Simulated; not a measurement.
Run report: C, molecular dynamics (part 4 of 4)

The same run, continued: C (P1, 16 atoms in the cell); DFT PBE-D3(BJ), scalar-relativistic, plane waves, PAW, no spin polarisation; cutoff 420 eV, 4×4×4 k-mesh, Fermi–Dirac smearing of 0.24 eV. The structure was built on a prototype by a generator; it need not be a known phase. It belongs to a series of runs on one base structure; here: dynamics from the last frame of the run before.

Geometry of the input (Å; fractional positions):
```
0.0000  3.5700  3.5700
3.5700  0.0000  3.5700
3.5700  3.5700  0.0000
C  0.0148  0.1404  -0.1314
C  0.1242  0.2446  0.0125
C  0.0048  0.1094  0.3913
C  0.1112  0.2365  0.5112
C  0.0279  0.5907  -0.1340
C  0.1501  0.7550  -0.0301
C  -0.0010  0.6116  0.3915
C  0.1574  0.7501  0.4765
C  0.5499  0.0364  -0.0948
C  0.6239  0.1972  0.0295
C  0.5174  0.0839  0.3669
C  0.6341  0.1973  0.5331
C  0.5155  0.5768  -0.1219
C  0.6005  0.7222  0.0305
C  0.5318  0.5555  0.3976
C  0.6533  0.7143  0.4958
```

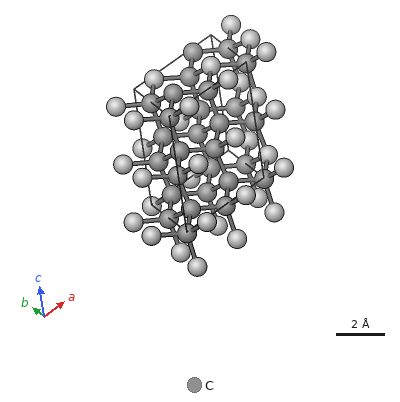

**Figure 1.** The geometry at step 220 of the log (ball-and-stick view of the cell of the calculation, seen at an oblique angle; neighbours outside the cell are drawn fainter).

### Trajectory as extended XYZ, continued
```
16
Lattice="0.0000 3.5700 3.5700 3.5700 0.0000 3.5700 3.5700 3.5700 0.0000" Properties=species:S:1:pos:R:3:forces:R:3 step=212 time_fs=318.0 energy=-4015.36723 temperature=351.1
C     0.1674   -0.0670    0.4100    0.0761   0.6946   0.4736
C     1.1120    0.8336    1.3031   -1.9360   0.0726  -0.3195
C     2.0132    1.7377    0.4632   -1.4209  -0.4775  -2.1970
C     2.8732    2.6061    1.3345   -0.1329   1.0013  -0.1451
C     1.9058   -0.0863    2.1757    2.5206   0.6546   0.4969
C     2.8219    0.8360    3.0959    0.4848  -0.7570  -0.5068
C     3.7389    1.7189    2.2226    0.7499  -0.4164  -0.3925
C     4.6281    2.6080    3.0537    0.2305   0.2798   2.7454
C     0.1880    1.7136    2.1725   -0.2543   0.4837   0.8069
C     1.0598    2.6221    3.1147   -0.5776   0.3703  -1.7821
C     1.9687    3.5263    2.2270    0.6943  -0.4958   0.1230
C     2.8692    4.3980    3.1105    0.5386   0.6884   0.0353
C     1.9482    1.7632    3.9503    1.1126  -1.3190   1.5947
C     2.8623    2.6270    4.8381   -0.1456  -0.1941   1.2263
C     3.7500    3.5207    4.0060    1.3368   0.1133  -0.7476
C     4.7241    4.4334    4.9204   -3.2768  -0.6988  -1.4115
16
Lattice="0.0000 3.5700 3.5700 3.5700 0.0000 3.5700 3.5700 3.5700 0.0000" Properties=species:S:1:pos:R:3:forces:R:3 step=220 time_fs=330.0 energy=-4015.32268 temperature=323.7
C     0.1350   -0.0539    0.4086    0.5754  -0.6297   0.2717
C     0.9837    0.8413    1.3062    2.5033  -0.4169   0.4748
C     1.9341    1.7142    0.3986    0.5047  -0.3740   2.1311
C     2.8633    2.5768    1.3071    0.0492   0.2360   0.3925
C     1.9764   -0.0387    2.2212   -1.8521  -0.5033  -0.2720
C     2.8444    0.8295    3.0830    0.4458   0.9347   0.5740
C     3.7884    1.6900    2.1845   -0.8191   0.8654   1.1195
C     4.6599    2.6250    3.1632   -0.5180  -0.1335  -3.1520
C     0.1492    1.7384    2.2346    0.1976  -0.6737  -0.3290
C     1.0298    2.6239    3.0897    1.9344  -0.4273   1.5337
C     2.0081    3.4585    2.2346   -1.2112   0.8079  -0.5702
C     2.8487    4.4116    3.1246    0.4734  -1.3187  -0.1476
C     1.9783    1.7179    4.0405   -0.6392   0.3602  -1.8434
C     2.8505    2.6116    4.9364    0.0025   0.9092  -1.2793
C     3.8039    3.5166    4.0275   -2.3539  -0.7300  -0.4502
C     4.6742    4.3595    4.8783    0.7070   1.0937   1.5464
```

Timing: the PBE-D3(BJ) dynamics run behind this (16 atoms in its input) took 11 min of wall time on one thread of AMD EPYC 9R45 (Zen 5), with a peak memory of 0.52 GiB. Launch command: `dft run input.yaml --threads 1 --pin off --max-ram 3072MiB --backend cpu --events-out ev --progress --plain --runs-dir out`. The host was shared, and the program was a development build.
